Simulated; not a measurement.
**K: a failed or faulty run and its cure**

System: K (2 atoms in the cell).
Method of run A: DFT, PBEsol, plane waves, PAW.

Text and figures count atoms from 1; the logs count them from 0 in places.

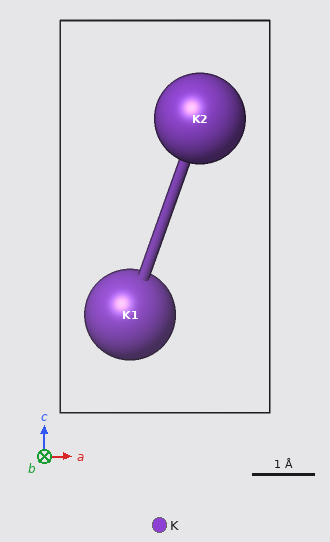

Fig. 1: The structure (ball-and-stick view of the cell of the calculation, along the b axis; atoms are numbered from 1 in the order of the input). An atom can appear more than once, as a periodic image. Near neighbours in the periodic cell (some may lie outside the picture): K has 12 K at 3.92 to 3.94 Å.

## The input, run A
```yaml
crystal:
  lattice:
    - [3.9366040416, 0.0, 0.0]
    - [-1.9683020208, 3.4091991047, 0.0]
    - [0.0, 0.0, 6.3772985475]
  atoms:
    - { symbol: K, position: [0.3333333333, 0.6666666667, 0.25] }
    - { symbol: K, position: [0.6666666667, 0.3333333333, 0.75] }
kpoints:
  mp_grid: { grid: [10, 10, 5] }
scf:
  occupations: { method: fermi_dirac, width: 0.3 }
  n_extra_bands: 0
  max_iter: 50
hamiltonian:
  xc: pbesol
  pseudopotentials: { kind: paw }
output:
  forces: true
  stress: true
  eigenvalues: true
  populations: true
```

Command:
```bash
dft run input.yaml --threads 1 --pin off --max-ram 2048MiB --backend cpu --events-out ev --progress --plain --runs-dir out
```

Hardware: 1 thread of Arm Neoverse V1, 112 GiB of memory available, shared host.

## Output (run A)
```
Error: inconsistent input (scf.n_extra_bands, scf.occupations.method): n_bands = 9 leaves no empty band above the 9 bands per channel that the deck's 18 electrons occupy, and the occupations search for the Fermi level (a smearing at a finite width, or tetrahedra): a level found among occupied bands alone can fill a metal as an insulator; raise scf.n_extra_bands until at least 10 bands are solved (omitted, it auto-derives to 15) (see scf.n_extra_bands in the input reference)
```

What went wrong, and how is the input to be mended?

Answer. This input holds a deliberate fault: too few bands (`scf.n_extra_bands` and `scf.occupations`). Smearing needs empty bands above the Fermi level. The program refused the input: “inconsistent input (scf.n_extra_bands, scf.occupations.method): n_bands = 9 leaves no empty band above the 9 bands per channel that the deck's 18 electrons occupy, and the occupations search for the Fermi level (a smearing at a finite width, or tetrahedra): a level found among occupied bands alone can fill a metal as an insulator …”

A run of the same system that converges differs from this input as follows (lines with − go, lines with + come):
```diff
-  occupations: { method: fermi_dirac, width: 0.3 }
-  n_extra_bands: 0
-  max_iter: 50
+  occupations: { method: fermi_dirac, width: 0.05 }
```

## Output, shortened to warnings, some set-up lines, iterations and results (run B)
```
Basis set: ecut = 420 eV, 1701 PW (Γ), exchange–correlation on 54×54×90 points (8 copies of the dense FFT grid, shifted against one another)
Symmetry: 24 space group operations
k-points: 42 of 500
Initial density: superposition of atomic densities (neutral atoms: chi_scale 0, normalization atom), corrected by the library's trained network
[...]
SCF iter   1: F=—  HF=-3031.491720 eV  |F-HF|=—  |Δ(HF+E_count)|=         —  Δρ=2.12e-3  dr2=3.65e-3  ethr=1.77e-3  ⟨swp⟩=5.9  Hψ=3303  notcnv=0
SCF iter   2: F=—  HF=-3031.489891 eV  |F-HF|=—  |Δ(HF+E_count)|=   1.83e-3  Δρ=1.11e-3  dr2=1.20e-3  ethr=2.03e-5  ⟨swp⟩=2.6  Hψ=1237  notcnv=0
SCF iter   3: F=—  HF=-3031.489607 eV  |F-HF|=—  |Δ(HF+E_count)|=   2.85e-4  Δρ=2.71e-4  dr2=1.27e-4  ethr=6.69e-6  ⟨swp⟩=2.0  Hψ=917  notcnv=0
SCF iter   4: F=—  HF=-3031.489622 eV  |F-HF|=—  |Δ(HF+E_count)|=   1.54e-5  Δρ=8.76e-5  dr2=1.08e-5  ethr=7.04e-7  ⟨swp⟩=2.0  Hψ=832  notcnv=0
SCF iter   5: F=—  HF=-3031.489620 eV  |F-HF|=—  |Δ(HF+E_count)|=   2.01e-6  Δρ=2.24e-5  dr2=5.17e-7  ethr=6.01e-8  ⟨swp⟩=1.8  Hψ=799  notcnv=0
SCF iter   6: F=-3031.489620 eV  HF=-3031.489620 eV  |F-HF|=7.31e-9  |Δ(HF+E_count)|=   5.45e-8  Δρ=3.26e-6  dr2=1.08e-8  ethr=5.56e-10  ⟨swp⟩=4.9  Hψ=2457  notcnv=0
SCF 1 converged in 6 iterations: F = -3031.489620 eV  dr2 = 1.08e-8
SCF converged after 6 iterations
Free energy (F): -3031.489620 eV
Harris-Foulkes:  -3031.489620 eV  (|F-HF|=7.31e-9)
Internal energy: -3031.476211 eV  (E = F + TS)
E sigma→0 (E₀):  -3031.482916 eV
Entropy (-TS):   -0.013409 eV (-6.704 meV/atom)
Fermi energy:    4.660732 eV
--- Per-component energies (eV) ---
  E_band       = -231.220737
  E_kinetic    = 507.291727
  E_local      = -1247.641208  (includes V_loc(G=0)·N_el)
  E_nonlocal   = 28.750411
  E_hartree    = 432.827542
  E_xc         = -265.787656
  E_vxc        = -325.862018  (∫ρ·V_xc dr)
  E_paw        = -1524.057647  (= ΣΔE_a)
  E_vpaw       = -59.412997  (= ΣTr[D̂ρ^β])
  E_aug_tail   = -0.000007  (compensation charges beyond the density's cutoff)
  E_ewald      = -963.075143
  E_core_change = 0.215770  (= ΣΔE_core)
  E_smearing   = -0.013409  (= −TS)
  E_closure    = -0.000000  (closes the sum)
  Σ components = -3031.489620   (vs F -3031.489620, Δ=0.00e0)
--- Forces (eV/Å), atoms counted from 1 ---
  atom   1  K     -0.00000000     0.00000000    -0.00000000
  atom   2  K     -0.00000000     0.00000000     0.00000000
  max |Σ_I F_I| component: 1.16e-18 eV/Å
--- Stress (GPa, compression-positive) ---
        4.815914      -0.000000      -0.000000
       -0.000000       4.815914      -0.000000
       -0.000000      -0.000000       4.880800
  P = ⅓ Tr σ = 4.8375 GPa (48.375 kbar)
--- Löwdin populations: 2 sites ---
  site symbol       q [e]
     0      K      8.9632
     1      K      8.9632
  spilling = 0.004086 (of n_electrons = 18.000000)
```

## The two runs side by side

| quantity | run A | run B |
| --- | --- | --- |
| outcome | refused | converged |
| free energy per atom (eV) | – | −1515.7448 |
| pressure (GPa) | – | 4.84 |
| volume per atom (Å³) | – | 42.79 |
| largest force (eV/Å) | – | 0.000 |
| SCF iterations | – | 6 |
| irreducible k-points | – | 42 |
| plane waves at Γ | – | 1701 |
